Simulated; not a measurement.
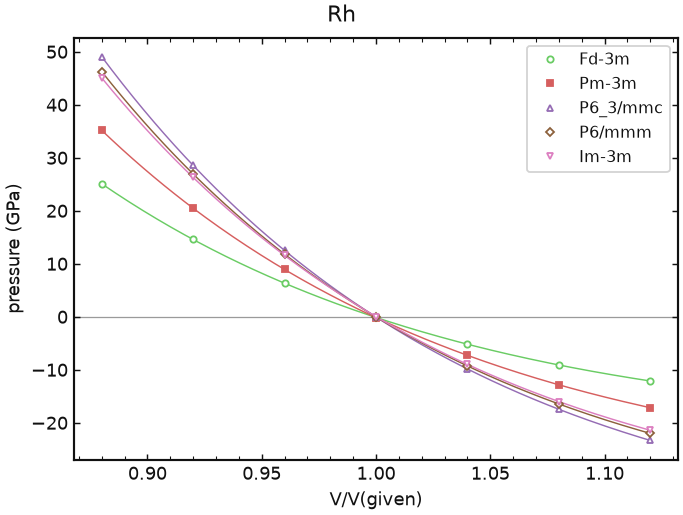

**Figure.** Pressure against V/V(given), with one curve for each structure, for Rh.

Settings that differ: Fd-3m: k mesh 11×11×11; Pm-3m: k mesh 14×14×14; P6_3/mmc: k mesh 15×15×8; P6/mmm: k mesh 10×10×13; Im-3m: k mesh 16×16×16; V(given) differs: Fd-3m 20.40 Å³/atom, Pm-3m 15.89 Å³/atom, P6_3/mmc 13.79 Å³/atom, P6/mmm 14.11 Å³/atom, Im-3m 14.13 Å³/atom.

The fitted equilibrium volumes, smallest first, are P6_3/mmc 13.76, P6/mmm 14.08, Im-3m 14.10, Pm-3m 15.84, Fd-3m 20.33 Å³/atom. The fitted bulk moduli, smallest first, are Fd-3m 145, Pm-3m 203, Im-3m 256, P6/mmm 264, P6_3/mmc 280 GPa. For Fd-3m, the pressure falls from 25.09 GPa at V/V(given) 0.88 to −12.12 GPa at 1.12, and changes sign near 1.00. For Pm-3m, the pressure falls from 35.18 GPa at V/V(given) 0.88 to −17.16 GPa at 1.12, and changes sign near 1.00. For P6_3/mmc, the pressure falls from 49.07 GPa at V/V(given) 0.88 to −23.34 GPa at 1.12, and changes sign near 1.00.

Computed with an electronic-structure code: plane-wave DFT, scalar-relativistic PAW made under PBE with cores redone for the functional, no dispersion; the given relaxed cell is scaled uniformly, energy at zero smearing counts from the unscaled cell, pressure at the given Fermi-Dirac smearing is positive in compression. Level: r2SCAN, no spin polarisation.

```tsv
setting	value
wave cutoff	500 eV
smearing width	0.1 eV
```

Timing: 35 timed runs behind this (r2SCAN equation of state) took 3.9 to 33 s of wall time each (median 8.8 s), on one thread of Intel Xeon Platinum 8259CL (Skylake/Cascade Lake). Launch command: `dft run input.yaml --threads 1 --pin off --max-ram 3584MiB --backend cpu --events-out ev --progress --plain --runs-dir out`. The hosts were shared, so the times are rough. The program was a development build.
